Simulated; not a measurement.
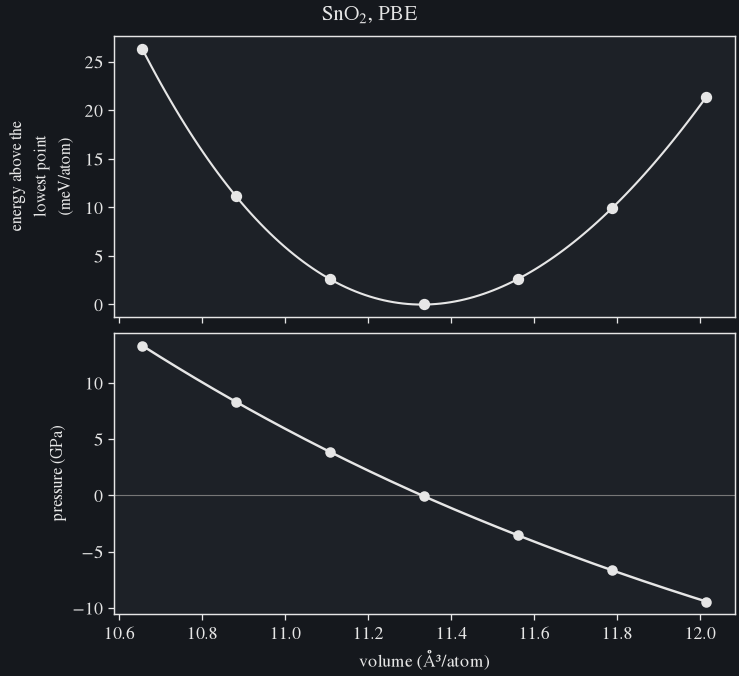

The figure shows the energy above the lowest point and pressure against volume for SnO₂, space group Fm-3m (No. 225) (one of a set of cubic test structures, which need not be the stable phase).

How it was computed, with a development build: equation of state of a cubic crystal from periodic Kohn-Sham density functional theory without spin, third-order Birch-Murnaghan fit to the free energies; pressure corrected for the finite basis. Level: PBE.

| setting | value |
| --- | --- |
| structure type | fluorite |
| atoms in cell | 3 |
| space group number | 225 |
| lattice centring | face-centred primitive |
| k mesh | 19×19×19 |
| occupation method | Fermi–Dirac |
| occupation width | 0.06123 eV |
| wave cutoff | 420 eV |
| datasets | soft-1 PAW |
| density tolerance | 1e−07 eV |
| bands | 17 |
| density cutoff ratio | 4 |
| search for lower states | default |

**What equilibrium volume and bulk modulus follow from the curve?**

A third-order Birch–Murnaghan fit gives V0 = 11.33 Å³/atom, B0 = 186 GPa and B′ = 5.0.

**How does the pressure vary with volume?**

It falls from 13.3 GPa at volume 10.66 Å³/atom to −9.4 GPa at 12.02 Å³/atom, and changes sign near 11.33 Å³/atom.

Note: cubic model structure, not the ambient form.
